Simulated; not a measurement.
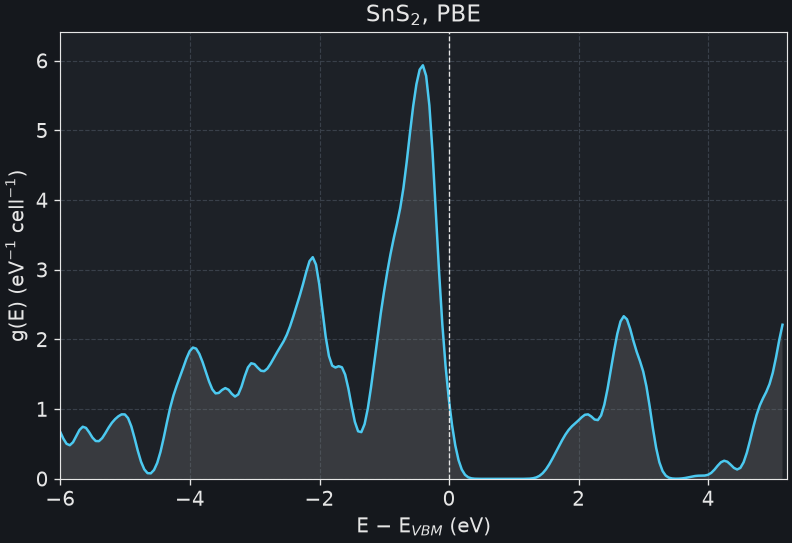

Density of states of SnS2 (slab), 3 atoms in the cell, 1T monolayer type, uniaxial (x) strain −1.0%. DFT, PBE, plane waves, PAW, no spin polarisation, 12×12×1 k mesh, 420 eV cutoff, Fermi-Dirac smearing of 0.02 eV. Energies are counted from the top of the valence band. The curve is built from the levels of the k mesh with Gaussians 0.3 eV wide, which also blur the band edges.

There is a gap; over the k points computed it is 1.58 eV (indirect; the smallest direct gap is 1.88 eV). Within the window shown, the tallest peak of the filled states lies 0.4 eV under the valence-band top, at about 5.9 states per eV and cell.

Run time: the PBE single point behind this (3 atoms in its input) needed 7.6 s of wall time on 2 threads of AMD EPYC 7R13 (Zen 3). The host was shared with other jobs. The program was a development build.
